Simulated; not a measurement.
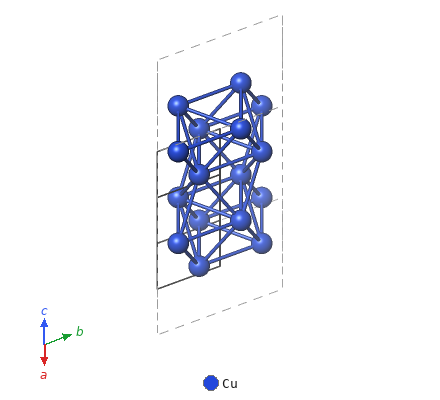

Cu (P6_3/mmc, No. 194): the end point of a relaxation with DFT, LDA (PW92), plane waves (420 eV) with PAW, scalar-relativistic; the starting structure was generated, so it need not be a known form of this composition.

```
CELL_PARAMETERS angstrom
2.48610 0.00000 0.00000
-1.24305 2.15303 0.00000
0.00000 0.00000 4.07305
ATOMIC_POSITIONS crystal
Cu 0.33333 0.66667 0.25000
Cu 0.66667 0.33333 0.75000
```

Question: What will a HAADF-like image along [201] show? The image is simulated as a sum over atoms of Z^1.8, blurred by a 0.76 Å probe (no channelling). The probe carries 25 % of its weight in a tail 2.5 times as wide. Shot noise and the speckle of an amorphous layer were added.

Answer: The columns repeat on a centred rectangular net of 1.58 × 4.31 Å (plane group c2mm). All columns are alike (Cu). The shortest distance between visible columns is 1.07 Å in projection. Along the beam the structure repeats every 6.43 Å (by the cell; the image doesn't show it).

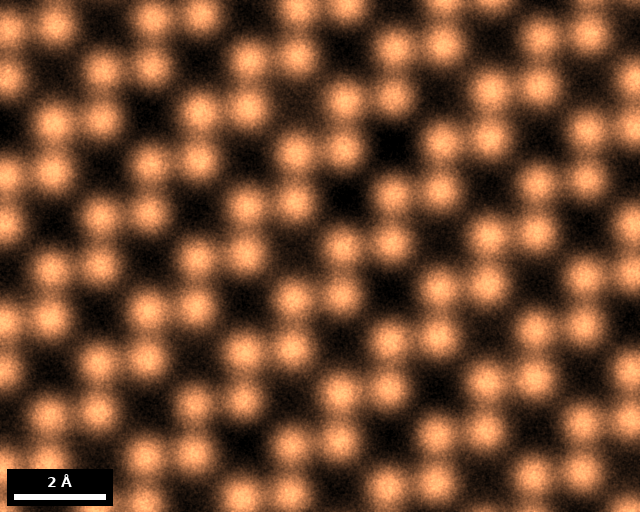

The simulated image.

Run time: the run behind this (2 atoms in its input) took 8.8 s of wall time on 2 threads (processor not recorded). The program was a development build.
